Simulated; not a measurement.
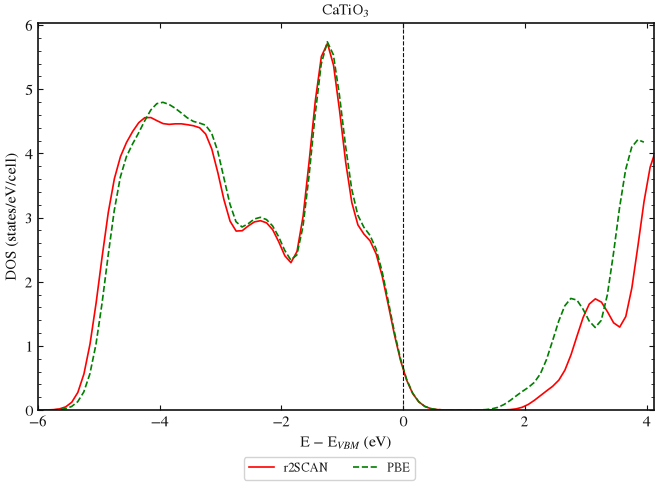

Total densities of states of CaTiO3 (cubic perovskite type before straining), space group P4/mmm (No. 123), 5 atoms in the cell, relaxed with r2SCAN, then under −1.5 % epitaxial xy strain (a = 3.794 Å, c = 3.887 Å (tetragonal axes)), by two methods on the same cell. The DOS curves are built from the levels of the k mesh with Gaussians 0.55 eV wide, which also blur the band edges; ripples of that width can come from the mesh. Each is counted from its own valence-band top.

### How do the methods compare?

r2SCAN gives a gap of 2.31 eV and PBE gives a gap of 1.91 eV.

Settings. r2SCAN: built-in PAW set, no spin polarisation, no spin-orbit coupling, 6×6×6 k mesh, 500 eV cutoff, fixed occupations. PBE: built-in PAW set, no spin polarisation, no spin-orbit coupling, 6×6×6 k mesh, 420 eV cutoff, Fermi-Dirac smearing of 0.02 eV.

Gaps are the smallest over all k points computed. The cell is at 9 GPa in PBE and 5 GPa in r2SCAN. LDA, GGA and most meta-GGA functionals understate gaps. The cell was built by a generator and needn't be a form met in nature. r2SCAN: the PAW data sets were made with another functional.

Wall times with 5 atoms in the input: PBE single point, 2.1 s; r2SCAN single point, 5.9 s. They ran on 2 threads (processor not recorded). This isn't a like-for-like benchmark. The program was a development build.
